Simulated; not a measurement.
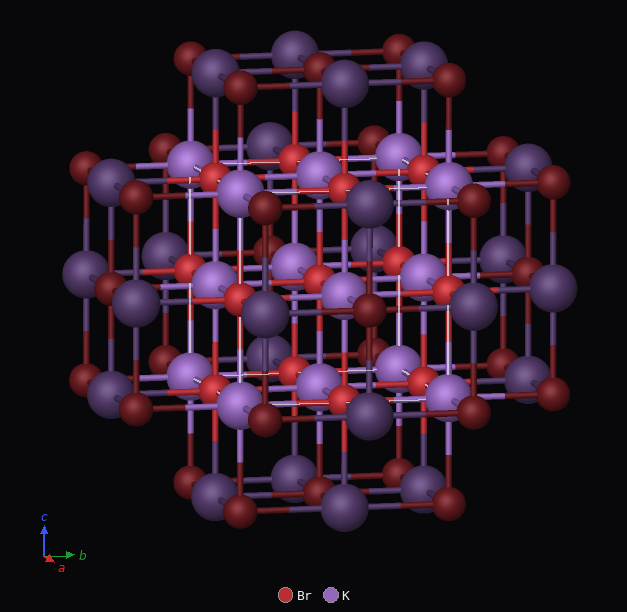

Structure drawing (ball-and-stick), viewed slightly off an axis. One drawn cell (a repeat of the simulation cell) is framed, with atoms on its boundary repeated. The first bonded neighbours in the surrounding cells are also shown, in fainter colours.

KBr, a = 6.616 Å, b = 6.616 Å, c = 6.616 Å, α = 89.81°, β = 89.81°, γ = 89.81°. Strictly the space group is R-3m (No. 166, within 0.01 Å). It is a distorted form of a face-centred cubic structure, space group Fm-3m (No. 225) within 0.25 Å: rock salt (NaCl type). The initial geometry was a structure type filled with these elements by a generator (whether the compound takes this form wasn't checked). The cell was then strained or its atoms displaced on purpose. A calculation with the program used it as input.

This one geometry was computed with an electronic-structure code (DFT, plane waves, PAW) at three levels of theory: r2SCAN, PBE and HSE06. It was relaxed with r2SCAN and then strained.

**How does the band gap change with the level of theory?**

PBE: a gap of 4.41 eV, direct; r2SCAN: a gap of 5.05 eV, direct; HSE06: a gap of 5.58 eV, direct.

**Collect the results in a table.**

| level | cutoff (eV) | k-mesh of the run's cell | gap (eV) | pressure (GPa) |
| --- | --- | --- | --- | --- |
| r2SCAN | 500 | 6×6×6 | 5.05 | 0.0 |
| PBE | 420 | 6×6×6 | 4.41 | 0.6 |
| HSE06 | 420 | 4×4×4 | 5.58 | 0.3 |

Gaps are taken on the k-mesh, the band path or extra points of each run.

Wall-clock times with 2 atoms in the input: PBE single point, 0.57 s; r2SCAN single point, 1.1 s; HSE06 single point, 7.7 s. They ran on 4 threads of Intel Xeon 6975P-C (Granite Rapids). Launch command: `dft run input.yaml --threads 4 --pin off --max-ram 4608MiB --backend cpu --events-out ev --progress --plain --runs-dir out`. Each time covers all that its run computed. The hosts were shared, and the program was a development build.
